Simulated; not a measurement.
## Molecular dynamics, with input and output: CdTe (part 1 of 2)

- system: CdTe (16 atoms in the cell)
- method: DFT, r2SCAN, plane waves, PAW

The structure was built on a prototype by a generator. The run did not end well. The geometry comes from this level: r2SCAN. It belongs to a series of runs on one base structure; here: NVT, Nosé–Hoover thermostat at 800 K. Figures and captions count atoms from 1; the log counts them from 0 in places.

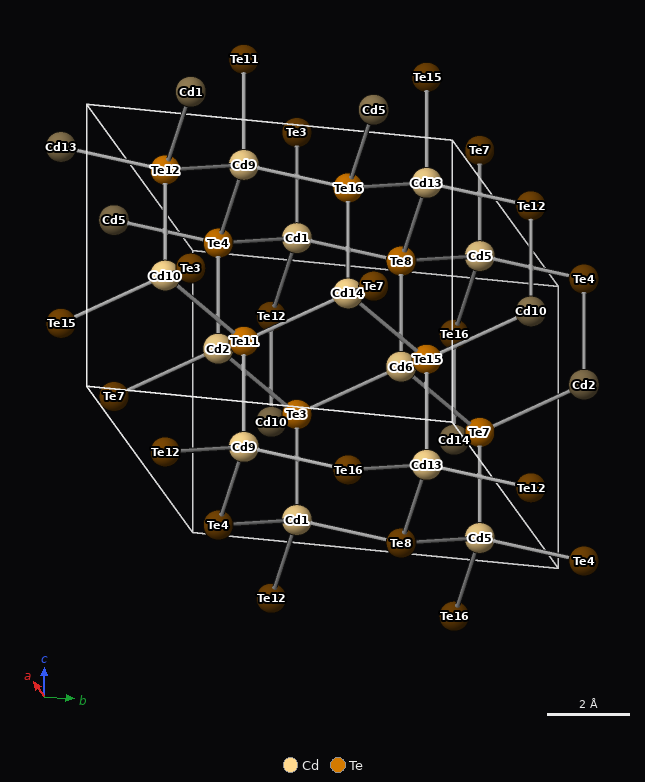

The input geometry (ball-and-stick view of the cell of the calculation, seen at an oblique angle; neighbours outside the cell are drawn fainter; atoms are numbered from 1 in the order of the input). An atom can appear more than once, as a periodic image. Near neighbours in the periodic cell (some may lie outside the picture): Cd has 4 Te at 2.84 Å; Te has 4 Cd at 2.84 Å.

Input:
```yaml
crystal:
  lattice:
    - [9.2682168072, 1.0e-10, 0.0]
    - [-4.6341084037, 8.0265112028, 0.0]
    - [0.0, 0.0, 7.5963141189]
  atoms:
    - { symbol: Cd, position: [0.1666666667, 0.3333333333, 0.000265568] }
    - { symbol: Cd, position: [0.3333333333, 0.1666666667, 0.500265568] }
    - { symbol: Te, position: [0.1666666667, 0.3333333333, 0.374734432] }
    - { symbol: Te, position: [0.3333333333, 0.1666666667, 0.874734432] }
    - { symbol: Cd, position: [0.1666666667, 0.8333333333, 0.000265568] }
    - { symbol: Cd, position: [0.3333333333, 0.6666666667, 0.500265568] }
    - { symbol: Te, position: [0.1666666667, 0.8333333333, 0.374734432] }
    - { symbol: Te, position: [0.3333333333, 0.6666666667, 0.874734432] }
    - { symbol: Cd, position: [0.6666666667, 0.3333333333, 0.000265568] }
    - { symbol: Cd, position: [0.8333333333, 0.1666666667, 0.500265568] }
    - { symbol: Te, position: [0.6666666667, 0.3333333333, 0.374734432] }
    - { symbol: Te, position: [0.8333333333, 0.1666666667, 0.874734432] }
    - { symbol: Cd, position: [0.6666666667, 0.8333333333, 0.000265568] }
    - { symbol: Cd, position: [0.8333333333, 0.6666666667, 0.500265568] }
    - { symbol: Te, position: [0.6666666667, 0.8333333333, 0.374734432] }
    - { symbol: Te, position: [0.8333333333, 0.6666666667, 0.874734432] }
kpoints:
  mp_grid: { grid: [3, 3, 2] }
hamiltonian:
  xc: r2scan
scf:
  occupations: { method: fermi_dirac, width: 0.069 }
md:
  ensemble: nvt_nose_hoover
  temperature: 800
  timestep: 3.0
  n_steps: 40
  initial_velocities: maxwell_boltzmann
  seed: 6673
```

Run on 4 threads of Arm Neoverse V1, 112 GiB of memory available, shared host.

Launched with:
```bash
dft run input.yaml --threads 4 --pin off --max-ram 3686MiB --backend cpu --events-out ev --progress --plain --runs-dir out
```

Output:
```
Warning: md: disabling space-group detection — thermal motion breaks the input geometry's symmetry, so no spatial operation reduces the k-mesh or symmetrises the density; time reversal is kept, so that k and −k are solved as one point where they differ and the mesh holds both, and exact exchange and, on two spinor components, a DFT+U term hold to it where the run has them: on two components no moment then forms, and a state that bears one, which a typed moment (crystal.atoms[].spin; refused beside efield: under a hybrid functional) reaches, can lie lower, under hf by electronvolts; crystal.symmetry.detect: false (a key that needs symmetry detection or time reversal refuses this as the deck is read) with time_reversal: false beside it drops time reversal too
Engine: dft, aarch64-unknown-linux-gnu
Pseudopotentials: kind: paw
Pseudopotential: Cd, paw, valence charge 20, recommended cutoff 500 eV (meta_gga), Cd.paw
Pseudopotential: Te, paw, valence charge 16, recommended cutoff 500 eV (meta_gga), Te.paw
Functional definition: r2SCAN
  parameter k0 = 0.174
  parameter k1 = 0.065
  parameter a1 = 4.9479
  exchange = r2scan_x(k0 = k0, k1 = k1, a1 = a1)
  correlation = r2scan_c
Crystal: 16 atoms, lattice volume = 565.101 Å³
Basis set: ecut = 500 eV, 14343 PW (Γ), exchange–correlation on 288×288×240 points (64 copies of the dense FFT grid, shifted against one another)
Bands: 173, of which v1, the nominal top of the filled ones, is band 144 counted from 1 (143 counted from 0)
Symmetry: 1 space group operations
k-points: 10 of 18 (time reversal used)
Non-local potential: Cd, projectors of the file, l = 0: 3, l = 1: 2, l = 2: 2, l = 3: 1
Non-local potential: Te, projectors of the file, l = 0: 2, l = 1: 2, l = 2: 2, l = 3: 2
PAW form: soft (Blöchl's): semilocal exchange-correlation on the pseudo side does not see the compensation charge
PAW frozen core: Cd, regenerated for the run's functional (the file was generated under x = pbe(κ = 0.804, μ = 0.2195149727645171), c = pbe(β = 0.06672455060314922))
PAW frozen core: Te, regenerated for the run's functional (the file was generated under x = pbe(κ = 0.804, μ = 0.2195149727645171), c = pbe(β = 0.06672455060314922))
PAW one-centre angular grid: Cd, 590 points (default); XC on 160 Gauss nodes
PAW one-centre angular grid: Te, 590 points (default); XC on 160 Gauss nodes
Initial density: superposition of atomic densities (neutral atoms: chi_scale 0, normalization atom), corrected by the library's trained network
Initial wavefunctions: pseudopotential atomic-orbital guess
Functional: x = r2scan, c = r2scan; τ floored in thin density (d = 2e-4 eV/Å³)
SCF iter   1: F=—  HF=-122113.013558 eV  |F-HF|=—  |Δ(HF+E_count)|=         —  Δρ=4.45e-3  dr2=6.78e-2  dr2_τ=8.60e-2  ethr=1.77e-3  ⟨swp⟩=6.1  Hψ=6270  notcnv=0  defer=81
preconditioner: auto → Resta (q_TF=auto, 2.438 Å⁻¹)  ε∞=3.6  [insulator: Δε(μ)=1.162 eV  Ē_g=11.669 eV  σ=0.069 eV  W_gap=1.00  n_scr=136 (ndim 8)  ℏωp=18.7 eV  f_vac=0.199  D(μ)=0.00/eV (n_scr^D=0)  ε∞_Penn≈3.6]
SCF iter   2: F=—  HF=-122113.059530 eV  |F-HF|=—  |Δ(HF+E_count)|=   4.60e-2  Δρ=2.41e-3  dr2=1.60e-2  dr2_τ=3.00e-3  ethr=2.36e-5  ⟨swp⟩=2.0  Hψ=2795  notcnv=0  defer=205
SCF iter   3: F=—  HF=-122113.068090 eV  |F-HF|=—  |Δ(HF+E_count)|=   8.56e-3  Δρ=6.15e-4  dr2=2.10e-3  dr2_τ=5.94e-5  ethr=5.56e-6  ⟨swp⟩=3.0  Hψ=2622  notcnv=0  defer=135
automatic band count: iteration 3 solves 166 bands in place of 173: the levels show a gap, and the empty bands left out lie too high to hold charge; the band table lists the bands solved (type scf.n_extra_bands for more)
SCF iter   4: F=—  HF=-122113.069076 eV  |F-HF|=—  |Δ(HF+E_count)|=   9.86e-4  Δρ=1.34e-4  dr2=1.85e-4  dr2_τ=7.19e-6  ethr=7.28e-7  ⟨swp⟩=2.0  Hψ=2245  notcnv=0  defer=135
SCF iter   5: F=—  HF=-122113.069137 eV  |F-HF|=—  |Δ(HF+E_count)|=   6.04e-5  Δρ=5.66e-5  dr2=2.25e-5  dr2_τ=7.16e-7  ethr=6.42e-8  ⟨swp⟩=2.0  Hψ=2645  notcnv=0  defer=135
SCF iter   6: F=—  HF=-122113.068969 eV  |F-HF|=—  |Δ(HF+E_count)|=   1.67e-4  Δρ=1.14e-5  dr2=1.21e-6  dr2_τ=1.81e-8  ethr=7.82e-9  ⟨swp⟩=2.0  Hψ=2246  notcnv=0  defer=135
SCF iter   7: F=—  HF=-122113.068970 eV  |F-HF|=—  |Δ(HF+E_count)|=   1.16e-6  Δρ=3.01e-6  dr2=5.30e-8  dr2_τ=1.76e-9  ethr=4.21e-10  ⟨swp⟩=2.0  Hψ=2245  notcnv=0  defer=135
SCF iter   8: F=-122113.068970 eV  HF=-122113.068970 eV  |F-HF|=1.96e-9  |Δ(HF+E_count)|=   1.49e-8  Δρ=1.09e-6  dr2=7.18e-9  dr2_τ=2.50e-10  ethr=5.56e-12  ⟨swp⟩=5.0  Hψ=5603  notcnv=0
SCF 1 converged in 8 iterations: F = -122113.068970 eV  dr2 = 7.18e-9
  greatest PAW one-centre occupation: 1.001 electrons in one spin orbital (limit 2), on the Cd atom at site 13 (counted from 0), in its partial waves of l = 1
md step     0: t =     0.00 fs  T =   800.0 K  F+E_penalty+E_count = -122113.06897028 eV  E_kin = 1.551120 eV  conserved = -122111.51785029 eV  (8 SCF iters)
Initial density: handed on by an earlier stage of this run
Initial wavefunctions: those handed on with the density
iter 1 solved again at ethr=1.40e-6 eV; its pass at ethr=3.10e-3 eV (dr2=4.02e-3 eV) is discarded
SCF iter   1: F=—  HF=-122112.976304 eV  |F-HF|=—  |Δ(HF+E_count)|=         —  Δρ=8.92e-4  dr2=4.87e-3  dr2_τ=1.58e-1  ethr=1.40e-6  ⟨swp⟩=3.1  Hψ=8716  notcnv=0  defer=1
automatic band count: iteration 1 solves 166 bands in place of 173: the levels show a gap, and the empty bands left out lie too high to hold charge; the band table lists the bands solved (type scf.n_extra_bands for more)
preconditioner: auto → Resta (q_TF=auto, 2.438 Å⁻¹)  ε∞=3.9  [insulator: Δε(μ)=1.206 eV  Ē_g=11.044 eV  σ=0.069 eV  W_gap=1.00  n_scr=136 (ndim 8)  ℏωp=18.7 eV  f_vac=0.195  D(μ)=0.00/eV (n_scr^D=0)  ε∞_Penn≈3.9]
SCF iter   2: F=—  HF=-122113.062409 eV  |F-HF|=—  |Δ(HF+E_count)|=   8.61e-2  Δρ=3.87e-4  dr2=5.83e-4  dr2_τ=1.04e-4  ethr=1.40e-6  ⟨swp⟩=3.0  Hψ=3406  notcnv=0  defer=6
SCF iter   3: F=—  HF=-122113.062487 eV  |F-HF|=—  |Δ(HF+E_count)|=   7.80e-5  Δρ=2.27e-4  dr2=2.24e-4  dr2_τ=1.73e-5  ethr=2.02e-7  ⟨swp⟩=2.9  Hψ=3069  notcnv=0  defer=6
SCF iter   4: F=—  HF=-122113.062591 eV  |F-HF|=—  |Δ(HF+E_count)|=   1.04e-4  Δρ=4.26e-5  dr2=1.48e-5  dr2_τ=4.26e-7  ethr=7.77e-8  ⟨swp⟩=2.0  Hψ=3056  notcnv=0  defer=6
SCF iter   5: F=—  HF=-122113.062411 eV  |F-HF|=—  |Δ(HF+E_count)|=   1.81e-4  Δρ=1.42e-5  dr2=1.26e-6  dr2_τ=3.09e-8  ethr=5.12e-9  ⟨swp⟩=2.0  Hψ=2362  notcnv=0  defer=6
SCF iter   6: F=—  HF=-122113.062411 eV  |F-HF|=—  |Δ(HF+E_count)|=   4.41e-7  Δρ=5.86e-6  dr2=1.85e-7  dr2_τ=9.23e-9  ethr=4.36e-10  ⟨swp⟩=2.0  Hψ=2917  notcnv=0  defer=6
SCF iter   7: F=-122113.062411 eV  HF=-122113.062411 eV  |F-HF|=5.05e-9  |Δ(HF+E_count)|=   2.66e-9  Δρ=1.22e-6  dr2=1.31e-8  dr2_τ=3.54e-10  ethr=5.56e-12  ⟨swp⟩=3.0  Hψ=6812  notcnv=0
SCF 2 converged in 7 iterations: F = -122113.062411 eV  dr2 = 1.31e-8
md step     1: t =     3.00 fs  T =   796.6 K  F+E_penalty+E_count = -122113.06241096 eV  E_kin = 1.544582 eV  conserved = -122111.51783040 eV  (7 SCF iters)
iter 1 solved again at ethr=1.39e-6 eV; its pass at ethr=3.10e-3 eV (dr2=4.00e-3 eV) is discarded
SCF iter   1: F=—  HF=-122112.957484 eV  |F-HF|=—  |Δ(HF+E_count)|=         —  Δρ=8.85e-4  dr2=4.78e-3  dr2_τ=1.56e-1  ethr=1.39e-6  ⟨swp⟩=3.3  Hψ=8551  notcnv=0
automatic band count: iteration 1 solves 166 bands in place of 173: the levels show a gap, and the empty bands left out lie too high to hold charge; the band table lists the bands solved (type scf.n_extra_bands for more)
preconditioner: auto → Resta (q_TF=auto, 2.438 Å⁻¹)  ε∞=3.9  [insulator: Δε(μ)=1.201 eV  Ē_g=11.044 eV  σ=0.069 eV  W_gap=1.00  n_scr=136 (ndim 8)  ℏωp=18.7 eV  f_vac=0.195  D(μ)=0.00/eV (n_scr^D=0)  ε∞_Penn≈3.9]
SCF iter   2: F=—  HF=-122113.042904 eV  |F-HF|=—  |Δ(HF+E_count)|=   8.54e-2  Δρ=3.85e-4  dr2=5.80e-4  dr2_τ=1.01e-4  ethr=1.39e-6  ⟨swp⟩=3.0  Hψ=3407  notcnv=0
SCF iter   3: F=—  HF=-122113.042984 eV  |F-HF|=—  |Δ(HF+E_count)|=   7.99e-5  Δρ=2.26e-4  dr2=2.22e-4  dr2_τ=1.71e-5  ethr=2.01e-7  ⟨swp⟩=2.8  Hψ=3081  notcnv=0
SCF iter   4: F=—  HF=-122113.043081 eV  |F-HF|=—  |Δ(HF+E_count)|=   9.72e-5  Δρ=4.26e-5  dr2=1.48e-5  dr2_τ=4.26e-7  ethr=7.71e-8  ⟨swp⟩=2.0  Hψ=3070  notcnv=0
SCF iter   5: F=—  HF=-122113.042899 eV  |F-HF|=—  |Δ(HF+E_count)|=   1.82e-4  Δρ=1.43e-5  dr2=1.27e-6  dr2_τ=3.16e-8  ethr=5.15e-9  ⟨swp⟩=2.0  Hψ=2400  notcnv=0  defer=1
SCF iter   6: F=—  HF=-122113.042899 eV  |F-HF|=—  |Δ(HF+E_count)|=   4.36e-7  Δρ=5.93e-6  dr2=1.89e-7  dr2_τ=9.37e-9  ethr=4.40e-10  ⟨swp⟩=2.0  Hψ=2919  notcnv=0  defer=1
SCF iter   7: F=-122113.042899 eV  HF=-122113.042899 eV  |F-HF|=5.01e-9  |Δ(HF+E_count)|=   3.06e-9  Δρ=1.21e-6  dr2=1.30e-8  dr2_τ=3.52e-10  ethr=5.56e-12  ⟨swp⟩=3.0  Hψ=6752  notcnv=0
SCF 3 converged in 7 iterations: F = -122113.042899 eV  dr2 = 1.30e-8
md step     2: t =     6.00 fs  T =   786.6 K  F+E_penalty+E_count = -122113.04289945 eV  E_kin = 1.525123 eV  conserved = -122111.51779405 eV  (7 SCF iters)
iter 1 solved again at ethr=1.50e-6 eV; its pass at ethr=3.10e-3 eV (dr2=4.33e-3 eV) is discarded
SCF iter   1: F=—  HF=-122112.926887 eV  |F-HF|=—  |Δ(HF+E_count)|=         —  Δρ=8.78e-4  dr2=4.71e-3  dr2_τ=1.54e-1  ethr=1.50e-6  ⟨swp⟩=3.4  Hψ=6370  notcnv=0
automatic band count: iteration 1 solves 166 bands in place of 173: the levels show a gap, and the empty bands left out lie too high to hold charge; the band table lists the bands solved (type scf.n_extra_bands for more)
preconditioner: auto → Resta (q_TF=auto, 2.438 Å⁻¹)  ε∞=3.9  [insulator: Δε(μ)=1.196 eV  Ē_g=11.044 eV  σ=0.069 eV  W_gap=1.00  n_scr=136 (ndim 8)  ℏωp=18.7 eV  f_vac=0.195  D(μ)=0.00/eV (n_scr^D=0)  ε∞_Penn≈3.9]
SCF iter   2: F=—  HF=-122113.010988 eV  |F-HF|=—  |Δ(HF+E_count)|=   8.41e-2  Δρ=3.83e-4  dr2=5.76e-4  dr2_τ=9.80e-5  ethr=1.50e-6  ⟨swp⟩=3.0  Hψ=3407  notcnv=0
SCF iter   3: F=—  HF=-122113.011050 eV  |F-HF|=—  |Δ(HF+E_count)|=   6.19e-5  Δρ=2.25e-4  dr2=2.21e-4  dr2_τ=1.69e-5  ethr=2.00e-7  ⟨swp⟩=2.9  Hψ=3099  notcnv=0
SCF iter   4: F=—  HF=-122113.011148 eV  |F-HF|=—  |Δ(HF+E_count)|=   9.80e-5  Δρ=4.21e-5  dr2=1.46e-5  dr2_τ=4.22e-7  ethr=7.67e-8  ⟨swp⟩=2.0  Hψ=3070  notcnv=0
SCF iter   5: F=—  HF=-122113.010989 eV  |F-HF|=—  |Δ(HF+E_count)|=   1.60e-4  Δρ=1.41e-5  dr2=1.23e-6  dr2_τ=3.14e-8  ethr=5.06e-9  ⟨swp⟩=2.0  Hψ=2376  notcnv=0
SCF iter   6: F=—  HF=-122113.010989 eV  |F-HF|=—  |Δ(HF+E_count)|=   4.29e-7  Δρ=5.83e-6  dr2=1.84e-7  dr2_τ=9.15e-9  ethr=4.27e-10  ⟨swp⟩=2.0  Hψ=2941  notcnv=0
SCF iter   7: F=-122113.010989 eV  HF=-122113.010989 eV  |F-HF|=5.01e-9  |Δ(HF+E_count)|=   2.56e-9  Δρ=1.20e-6  dr2=1.26e-8  dr2_τ=3.40e-10  ethr=5.56e-12  ⟨swp⟩=3.0  Hψ=6730  notcnv=0
SCF 4 converged in 7 iterations: F = -122113.010989 eV  dr2 = 1.26e-8
md step     3: t =     9.00 fs  T =   770.2 K  F+E_penalty+E_count = -122113.01098904 eV  E_kin = 1.493328 eV  conserved = -122111.51774188 eV  (7 SCF iters)
iter 1 solved again at ethr=1.51e-6 eV; its pass at ethr=3.10e-3 eV (dr2=4.34e-3 eV) is discarded
SCF iter   1: F=—  HF=-122112.885299 eV  |F-HF|=—  |Δ(HF+E_count)|=         —  Δρ=8.62e-4  dr2=4.55e-3  dr2_τ=1.50e-1  ethr=1.51e-6  ⟨swp⟩=2.6  Hψ=5386  notcnv=0
automatic band count: iteration 1 solves 166 bands in place of 173: the levels show a gap, and the empty bands left out lie too high to hold charge; the band table lists the bands solved (type scf.n_extra_bands for more)
preconditioner: auto → Resta (q_TF=auto, 2.438 Å⁻¹)  ε∞=3.9  [insulator: Δε(μ)=1.190 eV  Ē_g=11.044 eV  σ=0.069 eV  W_gap=1.00  n_scr=136 (ndim 8)  ℏωp=18.7 eV  f_vac=0.195  D(μ)=0.00/eV (n_scr^D=0)  ε∞_Penn≈3.9]
SCF iter   2: F=—  HF=-122112.967471 eV  |F-HF|=—  |Δ(HF+E_count)|=   8.22e-2  Δρ=3.78e-4  dr2=5.60e-4  dr2_τ=9.42e-5  ethr=1.51e-6  ⟨swp⟩=3.0  Hψ=3399  notcnv=0
SCF iter   3: F=—  HF=-122112.967537 eV  |F-HF|=—  |Δ(HF+E_count)|=   6.54e-5  Δρ=2.22e-4  dr2=2.15e-4  dr2_τ=1.65e-5  ethr=1.94e-7  ⟨swp⟩=2.9  Hψ=3099  notcnv=0
SCF iter   4: F=—  HF=-122112.967681 eV  |F-HF|=—  |Δ(HF+E_count)|=   1.44e-4  Δρ=4.15e-5  dr2=1.41e-5  dr2_τ=4.08e-7  ethr=7.46e-8  ⟨swp⟩=2.0  Hψ=3070  notcnv=0
SCF iter   5: F=—  HF=-122112.967491 eV  |F-HF|=—  |Δ(HF+E_count)|=   1.90e-4  Δρ=1.38e-5  dr2=1.19e-6  dr2_τ=3.03e-8  ethr=4.91e-9  ⟨swp⟩=2.0  Hψ=2376  notcnv=0
SCF iter   6: F=—  HF=-122112.967491 eV  |F-HF|=—  |Δ(HF+E_count)|=   4.20e-7  Δρ=5.72e-6  dr2=1.78e-7  dr2_τ=8.95e-9  ethr=4.12e-10  ⟨swp⟩=2.0  Hψ=2941  notcnv=0
SCF iter   7: F=-122112.967491 eV  HF=-122112.967491 eV  |F-HF|=4.93e-9  |Δ(HF+E_count)|=   3.81e-9  Δρ=1.20e-6  dr2=1.25e-8  dr2_τ=3.35e-10  ethr=5.56e-12  ⟨swp⟩=3.0  Hψ=6730  notcnv=0
SCF 5 converged in 7 iterations: F = -122112.967491 eV  dr2 = 1.25e-8
md step     4: t =    12.00 fs  T =   747.9 K  F+E_penalty+E_count = -122112.96749122 eV  E_kin = 1.450061 eV  conserved = -122111.51767493 eV  (7 SCF iters)
iter 1 solved again at ethr=1.18e-9 eV; its pass at ethr=3.10e-3 eV (dr2=3.39e-6 eV) is discarded
SCF iter   1: F=—  HF=-122112.913432 eV  |F-HF|=—  |Δ(HF+E_count)|=         —  Δρ=2.28e-5  dr2=1.32e-6  dr2_τ=4.36e-5  ethr=1.18e-9  ⟨swp⟩=3.0  Hψ=6657  notcnv=0  defer=47
automatic band count: iteration 1 solves 166 bands in place of 173: the levels show a gap, and the empty bands left out lie too high to hold charge; the band table lists the bands solved (type scf.n_extra_bands for more)
preconditioner: auto → Resta (q_TF=auto, 2.438 Å⁻¹)  ε∞=3.9  [insulator: Δε(μ)=1.180 eV  Ē_g=11.046 eV  σ=0.069 eV  W_gap=1.00  n_scr=136 (ndim 8)  ℏωp=18.7 eV  f_vac=0.195  D(μ)=0.00/eV (n_scr^D=0)  ε∞_Penn≈3.9]
SCF iter   2: F=—  HF=-122112.913457 eV  |F-HF|=—  |Δ(HF+E_count)|=   2.54e-5  Δρ=8.42e-6  dr2=1.97e-7  dr2_τ=4.90e-8  ethr=4.59e-10  ⟨swp⟩=3.0  Hψ=3057  notcnv=0  defer=47
SCF iter   3: F=—  HF=-122112.913457 eV  |F-HF|=—  |Δ(HF+E_count)|=   2.51e-8  Δρ=4.48e-6  dr2=5.64e-8  dr2_τ=5.14e-9  ethr=6.85e-11  ⟨swp⟩=2.0  Hψ=2695  notcnv=0  defer=47
SCF iter   4: F=-122112.913457 eV  HF=-122112.913457 eV  |F-HF|=8.73e-11  |Δ(HF+E_count)|=   1.48e-8  Δρ=7.17e-7  dr2=2.76e-9  dr2_τ=1.47e-10  ethr=5.56e-12  ⟨swp⟩=3.0  Hψ=5936  notcnv=0
SCF 6 converged in 4 iterations: F = -122112.913457 eV  dr2 = 2.76e-9
md step     5: t =    15.00 fs  T =   720.2 K  F+E_penalty+E_count = -122112.91345698 eV  E_kin = 1.396435 eV  conserved = -122111.51759414 eV  (4 SCF iters)
```

Time and hardware: the r2SCAN dynamics run behind this (16 atoms in its input) was stopped at its time limit after 7.7 min of wall time on 4 threads of Arm Neoverse V1. The machine was shared with other jobs. The program was a development build.
